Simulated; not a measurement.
# Geometry relaxation, with input and output: Br (part 1 of 2)

The run: geometry relaxation of Br (Im-3m, 1 atom in the cell). Method and program: DFT, PBE, PAW with the program's earlier generated frozen-core files (soft_1), scalar-relativistic, PAW set soft_1, no spin polarisation.

The structure was built on a prototype by a generator; it need not be a known phase. It belongs to a series of runs on one base structure; here: cell and atoms relaxed from a first guess. Figures and captions count atoms from 1; the log counts them from 0 in places.

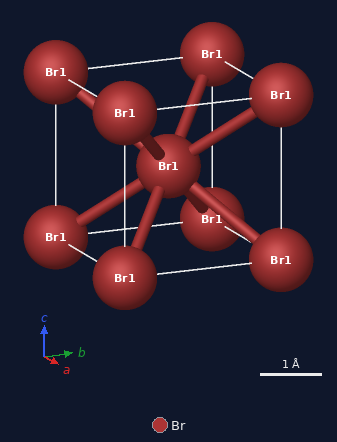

The input geometry (ball-and-stick view of the cell 2 times as large as that of the calculation, set on its symmetry axes, seen slightly off an axis; atoms are numbered from 1 in the order of the input).

### Key numbers

```json
{"quantity": "outcome", "value": "converged"}
{"quantity": "space group (tolerance 0.01 Å)", "value": "Im-3m (229)"}
{"quantity": "electrons treated", "value": "7"}
{"quantity": "free energy", "value": "−2782.5710 eV"}
{"quantity": "Fermi energy", "value": "3.959 eV"}
{"quantity": "pressure", "value": "0.03 GPa"}
{"quantity": "final volume", "value": "26.71 Å³"}
{"quantity": "largest force (length of the vector) at the end", "value": "under 0.001 eV/Å"}
{"quantity": "final cell", "value": "a = 3.262 Å, b = 3.262 Å, c = 3.262 Å, α = 109.47°, β = 109.47°, γ = 109.47°"}
{"quantity": "hardware", "value": "1 thread of Arm Neoverse V1, 24 GiB of memory available, shared host"}
{"quantity": "wall time", "value": "27 s"}
{"quantity": "peak memory", "value": "0.33 GiB"}
```

### Remarks

The cell holds an odd number of electrons but the run has no spin polarisation.

### Input
```yaml
crystal:
  lattice:
    - [-1.40625, 1.40625, 1.40625]
    - [1.40625, -1.40625, 1.40625]
    - [1.40625, 1.40625, -1.40625]
  atoms:
    - { symbol: Br, position: [0.0, 0.0, 0.0] }
kpoints:
  mp_grid: { grid: [20, 20, 20] }
scf:
  occupations: { method: fermi_dirac, width: 0.05 }
hamiltonian:
  xc: pbe
  pseudopotentials: { kind: paw, paw: { folder: soft_1 } }
output:
  forces: true
  stress: true
  write_density: true
  write_potential: true
  elf: true
  volumetric_format: npy
relax:
  f_tol: 0.005
  max_steps: 80
  cell: {}
```

Run as:
```bash
dft run input.yaml --threads 1 --pin off --max-ram 2048MiB --backend cpu --events-out ev --progress --plain --runs-dir out
```

### Log
```
Engine: dft, aarch64-unknown-linux-gnu
Pseudopotentials: kind: paw
Pseudopotential: Br, paw, valence charge 7, recommended cutoff 420 eV (normal), [file]
Functional definition: PBE
  parameter kappa = 0.804
  parameter beta = 0.06672455060314922
  exchange = pbe_x(kappa = kappa, mu = beta*pi^2/3)
  correlation = pbe_c(beta = beta)
Crystal: 1 atoms, lattice volume = 11.124 Å³
Basis set: ecut = 420 eV, 225 PW (Γ), exchange–correlation on 36×36×36 points (8 copies of the dense FFT grid, shifted against one another)
Bands: 8, of which v1, the nominal top of the filled ones, is band 4 counted from 1 (3 counted from 0)
Symmetry: 48 space group operations
Space group: Im-3m (ITA 229), of the structure as read, at distance tolerance 2.2e-5 Å
k-points: 256 of 8000
Non-local potential: Br, projectors of the file, l = 0: 2, l = 1: 2, l = 2: 2
PAW form: soft (Blöchl's): semilocal exchange-correlation on the pseudo side does not see the compensation charge
PAW one-centre angular grid: Br, 110 points (default); XC on 64 Gauss nodes
Initial density: superposition of atomic densities (chi_scale 0.1, normalization cell)
Initial wavefunctions: pseudopotential atomic-orbital guess
Functional: x = pbe(κ = 0.804, μ = 0.2195149727645171), c = pbe(β = 0.06672455060314922)
SCF iter   1: F=—  HF=-2778.000171 eV  |F-HF|=—  |Δ(HF+E_count)|=         —  Δρ=2.64e-2  dr2=4.62e-2  ethr=3.10e-3  ⟨swp⟩=6.1  Hψ=16307  notcnv=0
preconditioner: auto → none  [metal: Δε(μ)=0.027 eV  Ē_g=22.592 eV  σ=0.050 eV  W_gap=0.13  n_scr=0 (ndim 8)  ℏωp=29.5 eV  f_vac=0.003  D(μ)=0.52/eV (n_scr^D=0)]
SCF iter   2: F=—  HF=-2777.976995 eV  |F-HF|=—  |Δ(HF+E_count)|=   2.32e-2  Δρ=1.09e-2  dr2=6.53e-3  ethr=6.61e-4  ⟨swp⟩=2.1  Hψ=5134  notcnv=0  defer=34
SCF iter   3: F=—  HF=-2777.973051 eV  |F-HF|=—  |Δ(HF+E_count)|=   3.94e-3  Δρ=1.18e-3  dr2=6.20e-5  ethr=9.33e-5  ⟨swp⟩=2.5  Hψ=3061  notcnv=0  defer=42
SCF iter   4: F=—  HF=-2777.973034 eV  |F-HF|=—  |Δ(HF+E_count)|=   1.74e-5  Δρ=5.72e-5  dr2=1.07e-7  ethr=1.43e-9  ⟨swp⟩=9.0  Hψ=12006  notcnv=0
SCF iter   5: F=-2777.973034 eV  HF=-2777.973034 eV  |F-HF|=1.89e-9  |Δ(HF+E_count)|=   6.66e-9  Δρ=8.11e-6  dr2=2.35e-9  ethr=1.43e-9  ⟨swp⟩=7.9  Hψ=9018  notcnv=0
SCF 1 converged in 5 iterations: F = -2777.973034 eV  dr2 = 2.35e-9
  greatest PAW one-centre occupation: 0.966 electrons in one spin orbital (limit 2), on the Br atom at site 0 (counted from 0), in its partial waves of l = 0
relax step   1: F+E_penalty+E_count = -2777.97303401 eV  Δ(F+E_penalty+E_count) = +0.000e0 eV  max|allowed force component| = 0.000e0 eV/Å  Δτ_max = 0.0000 Å  P = +214.706 GPa  Ω = 11.124 Å³  (5 SCF iters, dr2 threshold 1.00e-7 eV, accepted)
Crystal: 1 atoms, lattice volume = 12.831 Å³
Basis set: ecut = 420 eV, 249 PW (Γ), exchange–correlation on 36×36×36 points (8 copies of the dense FFT grid, shifted against one another)
Initial density: handed on by an earlier stage of this run
Initial wavefunctions: those handed on with the density
iter 1 solved again at ethr=5.13e-5 eV; its pass at ethr=3.10e-3 eV (dr2=3.59e-3 eV) is discarded
SCF iter   1: F=—  HF=-2779.771787 eV  |F-HF|=—  |Δ(HF+E_count)|=         —  Δρ=6.25e-3  dr2=3.51e-3  ethr=5.13e-5  ⟨swp⟩=1.9  Hψ=18919  notcnv=0
preconditioner: auto → none  [metal: Δε(μ)=0.001 eV  Ē_g=21.099 eV  σ=0.050 eV  W_gap=0.01  n_scr=0 (ndim 8)  ℏωp=27.4 eV  f_vac=0.003  D(μ)=0.61/eV (n_scr^D=0)]
SCF iter   2: F=—  HF=-2779.770204 eV  |F-HF|=—  |Δ(HF+E_count)|=   1.58e-3  Δρ=2.84e-3  dr2=6.01e-4  ethr=5.01e-5  ⟨swp⟩=2.0  Hψ=2867  notcnv=0
SCF iter   3: F=—  HF=-2779.769927 eV  |F-HF|=—  |Δ(HF+E_count)|=   2.76e-4  Δρ=2.58e-4  dr2=3.58e-6  ethr=8.59e-6  ⟨swp⟩=2.0  Hψ=2941  notcnv=0
SCF iter   4: F=—  HF=-2779.769927 eV  |F-HF|=—  |Δ(HF+E_count)|=   3.55e-7  Δρ=1.73e-5  dr2=1.06e-8  ethr=1.43e-9  ⟨swp⟩=6.7  Hψ=10746  notcnv=0
SCF iter   5: F=-2779.769927 eV  HF=-2779.769927 eV  |F-HF|=2.14e-10  |Δ(HF+E_count)|=   1.76e-8  Δρ=1.88e-6  dr2=1.36e-10  ethr=1.51e-10  ⟨swp⟩=5.2  Hψ=9581  notcnv=0
SCF 2 converged in 5 iterations: F = -2779.769927 eV  dr2 = 1.36e-10
  greatest PAW one-centre occupation: 0.957 electrons in one spin orbital (limit 2), on the Br atom at site 0 (counted from 0), in its partial waves of l = 0
relax step   2: F+E_penalty+E_count = -2779.76992713 eV  Δ(F+E_penalty+E_count) = -1.797e0 eV  max|allowed force component| = 0.000e0 eV/Å  Δτ_max = 0.0000 Å  P = +130.049 GPa  Ω = 12.831 Å³  energy of the carried Pulay correction = -1.837e-4 eV  (5 SCF iters, dr2 threshold 1.00e-7 eV, accepted)
Crystal: 1 atoms, lattice volume = 14.705 Å³
Basis set: ecut = 420 eV, 321 PW (Γ), exchange–correlation on 36×36×36 points (8 copies of the dense FFT grid, shifted against one another)
iter 1 solved again at ethr=5.73e-5 eV; its pass at ethr=3.10e-3 eV (dr2=4.01e-3 eV) is discarded
SCF iter   1: F=—  HF=-2780.951218 eV  |F-HF|=—  |Δ(HF+E_count)|=         —  Δρ=5.56e-3  dr2=3.93e-3  ethr=5.73e-5  ⟨swp⟩=1.4  Hψ=18797  notcnv=0
preconditioner: auto → none  [metal: Δε(μ)=0.012 eV  Ē_g=19.883 eV  σ=0.050 eV  W_gap=0.06  n_scr=0 (ndim 8)  ℏωp=25.6 eV  f_vac=0.003  D(μ)=0.92/eV (n_scr^D=12)]
SCF iter   2: F=—  HF=-2780.950048 eV  |F-HF|=—  |Δ(HF+E_count)|=   1.17e-3  Δρ=2.35e-3  dr2=5.81e-4  ethr=5.62e-5  ⟨swp⟩=2.0  Hψ=2911  notcnv=0
SCF iter   3: F=—  HF=-2780.949971 eV  |F-HF|=—  |Δ(HF+E_count)|=   7.69e-5  Δρ=3.30e-4  dr2=7.60e-6  ethr=8.29e-6  ⟨swp⟩=2.0  Hψ=2946  notcnv=0
SCF iter   4: F=—  HF=-2780.949971 eV  |F-HF|=—  |Δ(HF+E_count)|=   2.72e-7  Δρ=1.57e-5  dr2=1.10e-8  ethr=1.43e-9  ⟨swp⟩=6.8  Hψ=10836  notcnv=0
SCF iter   5: F=-2780.949971 eV  HF=-2780.949971 eV  |F-HF|=3.14e-10  |Δ(HF+E_count)|=   2.00e-8  Δρ=1.96e-6  dr2=2.05e-10  ethr=1.56e-10  ⟨swp⟩=5.0  Hψ=9559  notcnv=0
SCF 3 converged in 5 iterations: F = -2780.949971 eV  dr2 = 2.05e-10
  greatest PAW one-centre occupation: 0.952 electrons in one spin orbital (limit 2), on the Br atom at site 0 (counted from 0), in its partial waves of l = 0
relax step   3: F+E_penalty+E_count = -2780.94997073 eV  Δ(F+E_penalty+E_count) = -1.180e0 eV  max|allowed force component| = 0.000e0 eV/Å  Δτ_max = 0.0000 Å  P = +76.724 GPa  Ω = 14.705 Å³  energy of the carried Pulay correction = -3.576e-4 eV  (5 SCF iters, dr2 threshold 1.00e-7 eV, accepted)
Crystal: 1 atoms, lattice volume = 16.753 Å³
iter 1 solved again at ethr=4.87e-5 eV; its pass at ethr=3.10e-3 eV (dr2=3.41e-3 eV) is discarded
SCF iter   1: F=—  HF=-2781.696963 eV  |F-HF|=—  |Δ(HF+E_count)|=         —  Δρ=4.48e-3  dr2=3.36e-3  ethr=4.87e-5  ⟨swp⟩=1.5  Hψ=18771  notcnv=0
preconditioner: auto → none  [metal: Δε(μ)=0.003 eV  Ē_g=18.854 eV  σ=0.050 eV  W_gap=0.02  n_scr=0 (ndim 8)  ℏωp=24.0 eV  f_vac=0.003  D(μ)=1.15/eV (n_scr^D=12)]
SCF iter   2: F=—  HF=-2781.696099 eV  |F-HF|=—  |Δ(HF+E_count)|=   8.64e-4  Δρ=1.75e-3  dr2=4.34e-4  ethr=4.80e-5  ⟨swp⟩=2.0  Hψ=2917  notcnv=0
SCF iter   3: F=—  HF=-2781.696103 eV  |F-HF|=—  |Δ(HF+E_count)|=   4.07e-6  Δρ=3.14e-4  dr2=8.75e-6  ethr=6.20e-6  ⟨swp⟩=2.1  Hψ=2948  notcnv=0
SCF iter   4: F=—  HF=-2781.696112 eV  |F-HF|=—  |Δ(HF+E_count)|=   9.59e-6  Δρ=1.21e-5  dr2=8.26e-9  ethr=1.43e-9  ⟨swp⟩=6.4  Hψ=10676  notcnv=0
SCF iter   5: F=-2781.696112 eV  HF=-2781.696112 eV  |F-HF|=3.00e-10  |Δ(HF+E_count)|=   1.73e-8  Δρ=1.59e-6  dr2=1.65e-10  ethr=1.18e-10  ⟨swp⟩=4.9  Hψ=9350  notcnv=0
SCF 4 converged in 5 iterations: F = -2781.696112 eV  dr2 = 1.65e-10
  greatest PAW one-centre occupation: 0.951 electrons in one spin orbital (limit 2), on the Br atom at site 0 (counted from 0), in its partial waves of l = 0
relax step   4: F+E_penalty+E_count = -2781.69611233 eV  Δ(F+E_penalty+E_count) = -7.461e-1 eV  max|allowed force component| = 0.000e0 eV/Å  Δτ_max = 0.0000 Å  P = +43.054 GPa  Ω = 16.753 Å³  energy of the carried Pulay correction = -5.215e-4 eV  (5 SCF iters, dr2 threshold 1.00e-7 eV, accepted)
Crystal: 1 atoms, lattice volume = 19.042 Å³
Basis set: ecut = 420 eV, 369 PW (Γ), exchange–correlation on 36×36×36 points (8 copies of the dense FFT grid, shifted against one another)
iter 1 solved again at ethr=4.02e-5 eV; its pass at ethr=3.10e-3 eV (dr2=2.82e-3 eV) is discarded
SCF iter   1: F=—  HF=-2782.140362 eV  |F-HF|=—  |Δ(HF+E_count)|=         —  Δρ=3.65e-3  dr2=2.78e-3  ethr=4.02e-5  ⟨swp⟩=1.0  Hψ=18603  notcnv=0
preconditioner: auto → none  [metal: Δε(μ)=0.007 eV  Ē_g=17.953 eV  σ=0.050 eV  W_gap=0.04  n_scr=0 (ndim 8)  ℏωp=22.5 eV  f_vac=0.003  D(μ)=1.36/eV (n_scr^D=12)]
SCF iter   2: F=—  HF=-2782.139671 eV  |F-HF|=—  |Δ(HF+E_count)|=   6.91e-4  Δρ=1.32e-3  dr2=3.11e-4  ethr=3.98e-5  ⟨swp⟩=2.0  Hψ=2930  notcnv=0
SCF iter   3: F=—  HF=-2782.139707 eV  |F-HF|=—  |Δ(HF+E_count)|=   3.62e-5  Δρ=2.76e-4  dr2=8.56e-6  ethr=4.44e-6  ⟨swp⟩=2.2  Hψ=2964  notcnv=0
SCF iter   4: F=—  HF=-2782.139729 eV  |F-HF|=—  |Δ(HF+E_count)|=   2.21e-5  Δρ=9.04e-6  dr2=5.31e-9  ethr=1.43e-9  ⟨swp⟩=6.1  Hψ=10844  notcnv=0
SCF iter   5: F=-2782.139729 eV  HF=-2782.139729 eV  |F-HF|=2.46e-10  |Δ(HF+E_count)|=   1.34e-8  Δρ=1.18e-6  dr2=1.27e-10  ethr=7.59e-11  ⟨swp⟩=4.9  Hψ=9244  notcnv=0
SCF 5 converged in 5 iterations: F = -2782.139729 eV  dr2 = 1.27e-10
  greatest PAW one-centre occupation: 0.954 electrons in one spin orbital (limit 2), on the Br atom at site 0 (counted from 0), in its partial waves of l = 0
relax step   5: F+E_penalty+E_count = -2782.13972949 eV  Δ(F+E_penalty+E_count) = -4.436e-1 eV  max|allowed force component| = 0.000e0 eV/Å  Δτ_max = 0.0000 Å  P = +20.998 GPa  Ω = 19.042 Å³  energy of the carried Pulay correction = -6.792e-4 eV  (5 SCF iters, dr2 threshold 1.00e-7 eV, accepted)
Crystal: 1 atoms, lattice volume = 21.531 Å³
Basis set: ecut = 420 eV, 429 PW (Γ), exchange–correlation on 36×36×36 points (8 copies of the dense FFT grid, shifted against one another)
iter 1 solved again at ethr=2.95e-5 eV; its pass at ethr=3.10e-3 eV (dr2=2.07e-3 eV) is discarded
SCF iter   1: F=—  HF=-2782.345609 eV  |F-HF|=—  |Δ(HF+E_count)|=         —  Δρ=2.94e-3  dr2=2.04e-3  ethr=2.95e-5  ⟨swp⟩=1.4  Hψ=18634  notcnv=0
preconditioner: auto → none  [metal: Δε(μ)=0.009 eV  Ē_g=17.174 eV  σ=0.050 eV  W_gap=0.04  n_scr=0 (ndim 8)  ℏωp=21.2 eV  f_vac=0.003  D(μ)=1.57/eV (n_scr^D=18)]
SCF iter   2: F=—  HF=-2782.345104 eV  |F-HF|=—  |Δ(HF+E_count)|=   5.05e-4  Δρ=9.99e-4  dr2=1.96e-4  ethr=2.92e-5  ⟨swp⟩=2.0  Hψ=2918  notcnv=0
SCF iter   3: F=—  HF=-2782.345148 eV  |F-HF|=—  |Δ(HF+E_count)|=   4.36e-5  Δρ=2.31e-4  dr2=6.82e-6  ethr=2.80e-6  ⟨swp⟩=2.5  Hψ=3021  notcnv=0
SCF iter   4: F=—  HF=-2782.345153 eV  |F-HF|=—  |Δ(HF+E_count)|=   4.88e-6  Δρ=6.61e-6  dr2=3.11e-9  ethr=1.43e-9  ⟨swp⟩=6.2  Hψ=10811  notcnv=0
SCF iter   5: F=-2782.345153 eV  HF=-2782.345153 eV  |F-HF|=1.60e-10  |Δ(HF+E_count)|=   9.28e-9  Δρ=8.26e-7  dr2=8.41e-11  ethr=4.45e-11  ⟨swp⟩=4.6  Hψ=8875  notcnv=0
SCF 6 converged in 5 iterations: F = -2782.345153 eV  dr2 = 8.41e-11
  greatest PAW one-centre occupation: 0.961 electrons in one spin orbital (limit 2), on the Br atom at site 0 (counted from 0), in its partial waves of l = 0
relax step   6: F+E_penalty+E_count = -2782.34515252 eV  Δ(F+E_penalty+E_count) = -2.054e-1 eV  max|allowed force component| = 0.000e0 eV/Å  Δτ_max = 0.0000 Å  P = +6.660 GPa  Ω = 21.531 Å³  energy of the carried Pulay correction = -8.268e-4 eV  (5 SCF iters, dr2 threshold 1.00e-7 eV, accepted)
Crystal: 1 atoms, lattice volume = 23.324 Å³
Basis set: ecut = 420 eV, 459 PW (Γ), exchange–correlation on 36×36×36 points (8 copies of the dense FFT grid, shifted against one another)
iter 1 solved again at ethr=1.10e-5 eV; its pass at ethr=3.10e-3 eV (dr2=7.69e-4 eV) is discarded
SCF iter   1: F=—  HF=-2782.379495 eV  |F-HF|=—  |Δ(HF+E_count)|=         —  Δρ=1.71e-3  dr2=6.65e-4  ethr=1.10e-5  ⟨swp⟩=2.0  Hψ=18375  notcnv=0
preconditioner: auto → none  [metal: Δε(μ)=0.018 eV  Ē_g=16.710 eV  σ=0.050 eV  W_gap=0.09  n_scr=0 (ndim 8)  ℏωp=20.3 eV  f_vac=0.002  D(μ)=1.77/eV (n_scr^D=18)]
SCF iter   2: F=—  HF=-2782.379334 eV  |F-HF|=—  |Δ(HF+E_count)|=   1.62e-4  Δρ=5.84e-4  dr2=5.69e-5  ethr=9.51e-6  ⟨swp⟩=2.0  Hψ=2925  notcnv=0
SCF iter   3: F=—  HF=-2782.379321 eV  |F-HF|=—  |Δ(HF+E_count)|=   1.27e-5  Δρ=1.42e-4  dr2=2.30e-6  ethr=8.12e-7  ⟨swp⟩=2.6  Hψ=3004  notcnv=0
SCF iter   4: F=-2782.379324 eV  HF=-2782.379324 eV  |F-HF|=2.98e-9  |Δ(HF+E_count)|=   3.55e-6  Δρ=4.52e-6  dr2=1.36e-9  ethr=1.43e-9  ⟨swp⟩=5.8  Hψ=10515  notcnv=0
SCF 7 converged in 4 iterations: F = -2782.379324 eV  dr2 = 1.36e-9
  greatest PAW one-centre occupation: 0.967 electrons in one spin orbital (limit 2), on the Br atom at site 0 (counted from 0), in its partial waves of l = 0
relax step   7: F+E_penalty+E_count = -2782.37932438 eV  Δ(F+E_penalty+E_count) = -3.417e-2 eV  max|allowed force component| = 0.000e0 eV/Å  Δτ_max = 0.0000 Å  P = -0.171 GPa  Ω = 23.324 Å³  energy of the carried Pulay correction = -9.206e-4 eV  (4 SCF iters, dr2 threshold 1.00e-7 eV, accepted)
Crystal: 1 atoms, lattice volume = 23.273 Å³
iter 1 solved again at ethr=8.62e-9 eV; its pass at ethr=3.10e-3 eV (dr2=6.03e-7 eV) is discarded
SCF iter   1: F=—  HF=-2782.379386 eV  |F-HF|=—  |Δ(HF+E_count)|=         —  Δρ=4.69e-5  dr2=4.03e-7  ethr=8.62e-9  ⟨swp⟩=2.0  Hψ=17451  notcnv=0
preconditioner: auto → none  [metal: Δε(μ)=0.018 eV  Ē_g=16.731 eV  σ=0.050 eV  W_gap=0.09  n_scr=0 (ndim 8)  ℏωp=20.4 eV  f_vac=0.002  D(μ)=1.76/eV (n_scr^D=18)]
SCF iter   2: F=-2782.379355 eV  HF=-2782.379355 eV  |F-HF|=6.87e-9  |Δ(HF+E_count)|=   3.10e-5  Δρ=1.72e-5  dr2=3.44e-8  ethr=1.04e-9  ⟨swp⟩=5.1  Hψ=9788  notcnv=0
SCF 8 converged in 2 iterations: F = -2782.379355 eV  dr2 = 3.44e-8
relax step   8: F+E_penalty+E_count = -2782.37935490 eV  Δ(F+E_penalty+E_count) = -3.052e-5 eV  max|allowed force component| = 0.000e0 eV/Å  Δτ_max = 0.0000 Å  P = -0.004 GPa  Ω = 23.273 Å³  energy of the carried Pulay correction = -9.181e-4 eV  (2 SCF iters, dr2 threshold 7.28e-8 eV, accepted)
Basis set: ecut = 420 eV, 459 PW (Γ), exchange–correlation on 48×48×48 points (8 copies of the dense FFT grid, shifted against one another)
Initial wavefunctions: pseudopotential atomic-orbital guess (no wavefunctions were taken with the density)
iter 1 solved again at ethr=1.77e-5 eV; its pass at ethr=3.10e-3 eV (dr2=1.24e-3 eV) is discarded
```
